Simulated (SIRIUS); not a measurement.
# C (P4/mmm) in SIRIUS: notebook

The runs below take C through single point, with BLYP, PW91.

Program: SIRIUS 7.10.0. These are calculated values, not measurements. Logs are shortened: lines on timing, memory, paths and dates and some standing lists are left out, and cuts for length are marked. The log counts tension as positive stress, the text compression.

### 1 The crystal as given

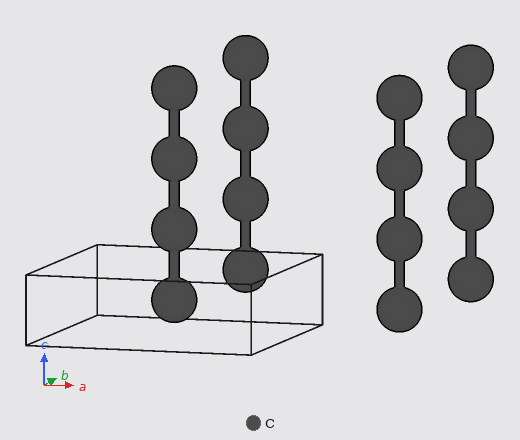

The structure, seen slightly off an axis (carbon dark grey).

The cell was built by a generator and needn't be a form met in nature.

### 2 Single point, BLYP

Input file sirius.json:

```json
{
  "control": {
    "processing_unit": "cpu",
    "verbosity": 2,
    "num_bands_to_print": 8,
    "print_forces": true,
    "print_stress": true
  },
  "parameters": {
    "electronic_structure_method": "pseudopotential",
    "xc_functionals": ["XC_GGA_X_B88", "XC_GGA_C_LYP"],
    "gk_cutoff": 9.1,
    "pw_cutoff": 18.2,
    "ngridk": [6, 6, 20],
    "shiftk": [0, 0, 0],
    "smearing": "fermi_dirac",
    "smearing_width": 0.0018374661,
    "num_bands": 8,
    "num_mag_dims": 0,
    "num_dft_iter": 100,
    "energy_tol": 1e-08,
    "density_tol": 1e-06
  },
  "iterative_solver": {
    "type": "davidson",
    "min_tolerance": 1e-09,
    "tolerance_scale": [0.1, 0.25]
  },
  "mixer": {
    "type": "anderson",
    "beta": 0.7,
    "max_history": 8
  },
  "settings": {
    "tol_ne": 1e-10,
    "pseudo_grid_cutoff": 6.5
  },
  "unit_cell": {
    "lattice_vectors": [
      [8.041105913724, 0.0, 0.0],
      [0.0, 8.041105913724, 0.0],
      [0.0, 0.0, 2.423176912346]
    ],
    "atom_coordinate_units": "lattice",
    "atom_types": ["C"],
    "atom_files": {
      "C": "C.json"
    },
    "atoms": {
      "C": [
        [0.5, 0.5, 0.5]
      ]
    }
  }
}
```

Potentials or basis: PseudoDojo 0.4.1 PBE standard (scalar relativistic).

Run with:

```console
upf_to_json C.upf
OMP_NUM_THREADS=1 sirius.scf --input=sirius.json --output=out.json --task=0
```

The log of the run:

```text
[info] SIRIUS version : 7.10.0
[info] number of MPI ranks           : 1
[info] MPI grid                      : 1 1
[info] maximum number of OMP threads : 1
[fft] FFT context for density and potential
[fft] =====================================
[fft]   comm size                             : 1
[fft]   plane wave cutoff                     : 18.2
[fft]   grid size                             : 50 50 18   total : 45000
[fft]   grid limits                           : -24 25   -24 25   -8 9
[fft]   number of G-vectors within the cutoff : 7946
[fft]   local number of G-vectors             : 7946
[fft]   number of G-shells                    : 1222
[fft] FFT context for coarse grid
[fft] =====================================
[fft]   comm size                             : 1
[fft]   plane wave cutoff                     : 18.2
[fft]   grid size                             : 50 50 18   total : 45000
[fft]   grid limits                           : -24 25   -24 25   -8 9
[fft]   number of G-vectors within the cutoff : 7946
[fft]   local number of G-vectors             : 7946
[fft]   number of G-shells                    : 1222
[unit cell] lattice vectors
[unit cell]   a1 :       8.0411059137      0.0000000000      0.0000000000
[unit cell]   a2 :       0.0000000000      8.0411059137      0.0000000000
[unit cell]   a3 :       0.0000000000      0.0000000000      2.4231769123
[unit cell] reciprocal lattice vectors
[unit cell]   b1 :       0.7813832294      0.0000000000      0.0000000000
[unit cell]   b2 :       0.0000000000      0.7813832294      0.0000000000
[unit cell]   b3 :       0.0000000000      0.0000000000      2.5929536037
[unit cell] unit cell volume :       156.68112724 [a.u.^3]
[unit cell] 1/sqrt(omega)    :         0.07988986
[unit cell] MT volume        :         0.00000000 ( 0.00%)
[unit cell] IT volume        :       156.68112724 (100.00%)
[unit cell] number of atom types : 1
[unit cell] type id : 0 symbol :  C mt_radius :  12.470000 num_atoms : 1
[unit cell] total number of atoms : 1
[unit cell] number of symmetry classes : 1
[unit cell] number of PAW atoms : 0
[unit cell] atom id  type id  class id             position                      vector_field
[unit cell] ------------------------------------------------------------------------------------------
[unit cell]      0        0        0      0.50000   0.50000   0.50000      0.00000   0.00000   0.00000
[unit cell] atom id         position (Cartesian, a.u.)
[unit cell] ---------------------------------------------
[unit cell]      0       4.020553    4.020553    1.211588
[unit cell] class id : 0 atom id : 0
[unit cell] minimum bond length:     2.423177
[unit cell] total number of pseudo wave-functions: 4
[sym] space group number   : 123
[sym] international symbol : P4/mmm
[sym] Hall symbol          : -P 4 2
[sym] space group transformation matrix :
[sym]   1.0000  0.0000  0.0000
[sym]   0.0000  1.0000  0.0000
[sym]   0.0000  0.0000  1.0000
[sym] space group origin shift :
[sym]   0.0000  0.0000  0.0000
[sym] number of space group operations  : 16
[sym] number of magnetic group operations : 16
[sym] metric tensor error: 0.0000e+00
[sym] rotation matrix error: 0.0000e+00
[sym] symmetry operations
[... list of symmetry operations ...]
[atom type] label          : C
[atom type] --------------------------------------------------------------------------------
[atom type] symbol         : C
[atom type] name           :
[atom type] zn             : 4
[atom type] mass           : 0
[atom type] mt_radius      : 12.47
[... 132 lines left out ...]
[find] +------------------------------+
[diagonalize] iterative solver tolerance (occupied, empty): 0.00135517 0.00135517
[diagonalize] average number of iterations: 3.68182
[... band energies of this cycle ...]
[find] Charges and magnetic moments
[find] --------------------------------------------------------------------------------
[find] total charge          : 4.000000
[find] Energy
[find] --------------------------------------------------------------------------------
[find] valence_eval_sum               :      -1.21291750
[find] <rho|V^{XC}>                   :      -2.23149945
[find] <rho|E^{XC}>                   :      -2.07478153
[find] <mag|B^{XC}>                   :       0.00000000
[find] <rho|V^{H}>                    :       6.62782903
[find] one-electron contribution      :      -5.60924707 (Ha),     -11.21849415 (Ry)
[find] hartree contribution           :       3.31391451
[find] xc contribution                :      -2.07478153
[find] ewald contribution             :      -1.49870868
[find] PAW contribution               :       0.00000000
[find] smearing (-TS)                 :      -0.00021203
[find] SCF correction                 :      -0.09589581
[find] Total energy                   :      -5.96471858 (Ha),     -11.92943716 (Ry)
[find] Free energy (E-TS)             :      -5.96493061 (Ha),     -11.92986123 (Ry)
[find] band gap (eV)                  :       0.00000000
[find] Efermi                         :      -0.00173824
[find] iteration : 1, RMS : 2.904917514129e-03, energy difference : -1.476251513381e-02
[find] Hartree energy of density residual : 3.476065140219e-04
[find] | SCF iteration   2 out of 100|
[diagonalize] iterative solver tolerance (occupied, empty): 0.000290492 0.000290492
[diagonalize] average number of iterations: 2.25455
[... levels, occupations and energy terms ...]
[find] Total energy                   :      -5.96525868 (Ha),     -11.93051735 (Ry)
[find] Free energy (E-TS)             :      -5.96550052 (Ha),     -11.93100103 (Ry)
[find] band gap (eV)                  :       0.00000000
[find] Efermi                         :      -0.02230886
[find] iteration : 2, RMS : 6.922304206597e-04, energy difference : -5.400952534851e-04
[find] Hartree energy of density residual : 3.171073116846e-06
[find] | SCF iteration   3 out of 100|
[diagonalize] iterative solver tolerance (occupied, empty): 6.9223e-05 6.9223e-05
[diagonalize] average number of iterations: 2.12727
[find] Total energy                   :      -5.96527545 (Ha),     -11.93055090 (Ry)
[find] Free energy (E-TS)             :      -5.96551424 (Ha),     -11.93102849 (Ry)
[find] band gap (eV)                  :       0.00000000
[find] Efermi                         :      -0.02004829
[find] iteration : 3, RMS : 4.197401501049e-05, energy difference : -1.677202421035e-05
[find] Hartree energy of density residual : 9.132750600777e-08
[find] | SCF iteration   4 out of 100|
[diagonalize] iterative solver tolerance (occupied, empty): 4.1974e-06 4.1974e-06
[... 37 lines left out ...]
[find] Total energy                   :      -5.96527585 (Ha),     -11.93055169 (Ry)
[find] Free energy (E-TS)             :      -5.96551500 (Ha),     -11.93103000 (Ry)
[find] band gap (eV)                  :       0.00000000
[find] Efermi                         :      -0.02027788
[find] iteration : 8, RMS : 4.341472638249e-07, energy difference : -2.313063518500e-09
[find] Hartree energy of density residual : 1.998056918674e-12
[find] | SCF iteration   9 out of 100|
[diagonalize] iterative solver tolerance (occupied, empty): 4.09902e-09 4.09902e-09
[diagonalize] average number of iterations: 2.35455
[find] Total energy                   :      -5.96527585 (Ha),     -11.93055169 (Ry)
[find] Free energy (E-TS)             :      -5.96551500 (Ha),     -11.93103000 (Ry)
[find] band gap (eV)                  :       0.00000000
[find] Efermi                         :      -0.02027851
[find] iteration : 9, RMS : 1.700393855661e-07, energy difference : 1.277016714596e-09
[find] Hartree energy of density residual : 1.472213621911e-12
[find] bands are converged : true
[find] iterative solver converged : false
[find] +------------------------------+
[find] | SCF iteration  10 out of 100|
[find] +------------------------------+
[diagonalize] iterative solver tolerance (occupied, empty): 1.02476e-09 1.02476e-09
[diagonalize] average number of iterations: 2.35455
[diagonalize] Lowest band energies
[diagonalize] ik:    0   -0.619303   -0.209504   -0.209504    0.116448    0.273695    0.441530    0.441530    0.479750
[diagonalize] ik:    1   -0.618970   -0.213430   -0.209155    0.129295    0.273129    0.402288    0.416670    0.530456
[diagonalize] ik:    2   -0.618297   -0.220864   -0.208449    0.162700    0.251671    0.367656    0.421524    0.577046
[diagonalize] ik:    3   -0.617959   -0.224397   -0.208094    0.203771    0.210987    0.355509    0.471120    0.500510
[diagonalize] ik:    4   -0.618640   -0.213303   -0.212688    0.141587    0.277699    0.344964    0.474097    0.513986
[diagonalize] ...
[diagonalize] ik:  105   -0.359317    0.297486    0.386788    0.388888    0.808138    0.840390    0.984058    1.002391
[diagonalize] ik:  106   -0.359300    0.298065    0.385823    0.388985    0.799770    0.842423    1.002396    1.011835
[diagonalize] ik:  107   -0.359285    0.298578    0.387007    0.387032    0.811704    0.819012    1.014549    1.034228
[diagonalize] ik:  108   -0.359268    0.299139    0.386069    0.387134    0.806241    0.818770    1.024317    1.058995
[diagonalize] ik:  109   -0.359252    0.299691    0.386192    0.386192    0.809809    0.809809    1.035812    1.041730
[find] Charges and magnetic moments
[find] --------------------------------------------------------------------------------
[find] total charge          : 4.000000
[find] Energy
[find] --------------------------------------------------------------------------------
[find] valence_eval_sum               :      -1.29885337
[find] <rho|V^{XC}>                   :      -2.23427513
[find] <rho|E^{XC}>                   :      -2.07671621
[find] <mag|B^{XC}>                   :       0.00000000
[find] <rho|V^{H}>                    :       6.65054332
[find] one-electron contribution      :      -5.71512156 (Ha),     -11.43024311 (Ry)
[find] hartree contribution           :       3.32527166
[find] xc contribution                :      -2.07671621
[find] ewald contribution             :      -1.49870868
[find] PAW contribution               :       0.00000000
[find] smearing (-TS)                 :      -0.00023915
[find] SCF correction                 :      -0.00000106
[find] Total energy                   :      -5.96527585 (Ha),     -11.93055169 (Ry)
[find] Free energy (E-TS)             :      -5.96551500 (Ha),     -11.93103000 (Ry)
[find] band gap (eV)                  :       0.00000000
[find] Efermi                         :      -0.02027794
[find] iteration : 10, RMS : 1.183484876499e-07, energy difference : -1.077879119293e-09
[find] Hartree energy of density residual : 1.063333252803e-13
[find] bands are converged : false
[find] iterative solver converged : true
[find] converged after 11 SCF iterations!
[find] Charges and magnetic moments
[find] --------------------------------------------------------------------------------
[find] total charge          : 4.000000
[find] Energy
[find] --------------------------------------------------------------------------------
[find] valence_eval_sum               :      -1.29885337
[find] <rho|V^{XC}>                   :      -2.23427513
[find] <rho|E^{XC}>                   :      -2.07671621
[find] <mag|B^{XC}>                   :       0.00000000
[find] <rho|V^{H}>                    :       6.65054332
[find] one-electron contribution      :      -5.71512156 (Ha),     -11.43024311 (Ry)
[find] hartree contribution           :       3.32527166
[find] xc contribution                :      -2.07671621
[find] ewald contribution             :      -1.49870868
[find] PAW contribution               :       0.00000000
[find] smearing (-TS)                 :      -0.00023915
[find] SCF correction                 :      -0.00000106
[find] Total energy                   :      -5.96527585 (Ha),     -11.93055169 (Ry)
[find] Free energy (E-TS)             :      -5.96551500 (Ha),     -11.93103000 (Ry)
[find] band gap (eV)                  :       0.00000000
[find] Efermi                         :      -0.02027794
[ground_state] === stress tensor components [kbar] ===
[ground_state] === stress_kin ===
[ground_state] -5658.463742    0.000000   -0.000000
[ground_state]     0.000000-5658.463742   -0.000000
[ground_state]    -0.000000   -0.000000-4221.709754
[ground_state] === stress_har ===
[ground_state]    -3.136494    0.000000   -0.000000
[ground_state]     0.000000   -3.136494   -0.000000
[ground_state]    -0.000000   -0.000000-6237.801128
[ground_state] === stress_ewald ===
[ground_state]  6199.344415    0.000000    0.000000
[ground_state]     0.000000 6199.344415    0.000000
[ground_state]     0.000000    0.000000-9584.468205
[ground_state] === stress_vloc ===
[ground_state] -2190.757013    0.000000    0.000000
[ground_state]     0.000000-2190.757013    0.000000
[ground_state]     0.000000    0.00000018384.287235
[ground_state] === stress_xc ===
[ground_state]   429.178595    0.000000   -0.000000
[ground_state]     0.000000  429.178595    0.000000
[ground_state]    -0.000000    0.000000  308.963591
[ground_state] === stress_core ===
[ground_state]   754.510637    0.000000    0.000000
[ground_state]     0.000000  754.510637    0.000000
[ground_state]     0.000000    0.000000  790.470792
[ground_state] === stress_nonloc ===
[ground_state]   471.759304    0.000000    0.000000
[ground_state]     0.000000  471.759304   -0.000000
[ground_state]     0.000000   -0.000000  520.052469
[ground_state] === stress_us_nl ===
[ground_state]   471.759304    0.000000    0.000000
[ground_state]     0.000000  471.759304   -0.000000
[ground_state]     0.000000   -0.000000  520.052469
[ground_state] === stress_total ===
[ground_state]     2.435702    0.000000   -0.000000
[ground_state]     0.000000    2.435702   -0.000000
[ground_state]    -0.000000   -0.000000  -40.205001
[ground_state] ==== total Forces in Ha/bohr =====
[ground_state] atom:    0, force:       0.0000000      0.0000000      0.0000000
[... 8 lines left out ...]
[ground_state] ==== Ewald forces from ions =====
[ground_state] atom:    0, force:       0.0000000      0.0000000      0.0000000
[~DFT_ground_state] local op. applied: 25812
[~DFT_ground_state] evp. work count: 14303.6
[~DFT_ground_state] number of iterative solver steps: 3850
```

Wall time 25 s (1 thread of Arm Neoverse V2, shared host); peak memory 0.29 GiB.

What came out:

* Free energy: -162.3299 eV
* Pressure: 1.2 GPa
* Band gap on the k mesh: none (metal or under the smearing width)

Caveat: the potentials were made for another functional, which shifts forces and pressure.

### 3 Single point, PW91

Changes to sirius.json since step 2:

```diff
@@ -10,3 +10,3 @@
     "electronic_structure_method": "pseudopotential",
-    "xc_functionals": ["XC_GGA_X_B88", "XC_GGA_C_LYP"],
+    "xc_functionals": ["XC_GGA_X_PW91", "XC_GGA_C_PW91"],
     "gk_cutoff": 9.1,
@@ -39,6 +39,7 @@
     "lattice_vectors": [
-      [8.041105913724, 0.0, 0.0],
-      [0.0, 8.041105913724, 0.0],
-      [0.0, 0.0, 2.423176912346]
+      [1.0, 0.0, 0.0],
+      [0.0, 1.0, 0.0],
+      [0.0, 0.0, 0.301348712272]
     ],
+    "lattice_vectors_scale": 8.0411059137,
     "atom_coordinate_units": "lattice",
```

Potentials or basis: PseudoDojo 0.4.1 PBE standard (scalar relativistic).

Run with:

```console
upf_to_json C.upf
OMP_NUM_THREADS=1 sirius.scf --input=sirius.json --output=out.json --task=0
```

Wall time 24 s (1 thread of Arm Neoverse V2, shared host); peak memory 0.29 GiB.

It converged, with:

```
Free energy            : -163.2010 eV
Pressure               : 0.0 GPa
Band gap on the k mesh : none (metal or under the smearing width)
```

Stress tensor (GPa, compression positive):
```
-0.42  0.00  0.00
 0.00 -0.42  0.00
 0.00  0.00  0.79
```

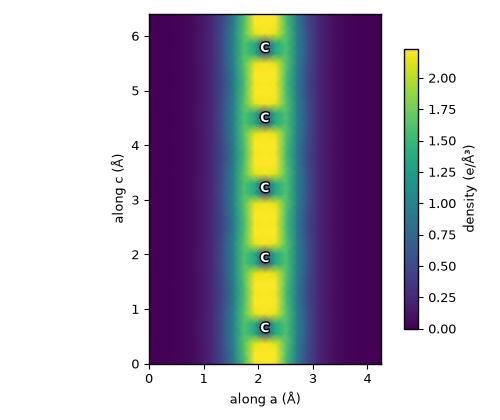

Electron density as the program wrote it (valence pseudo-density with augmentation) in the ac plane at y = 0.500 (fractional), which holds C.

Caveat: the potentials were made for another functional, which shifts forces and pressure.
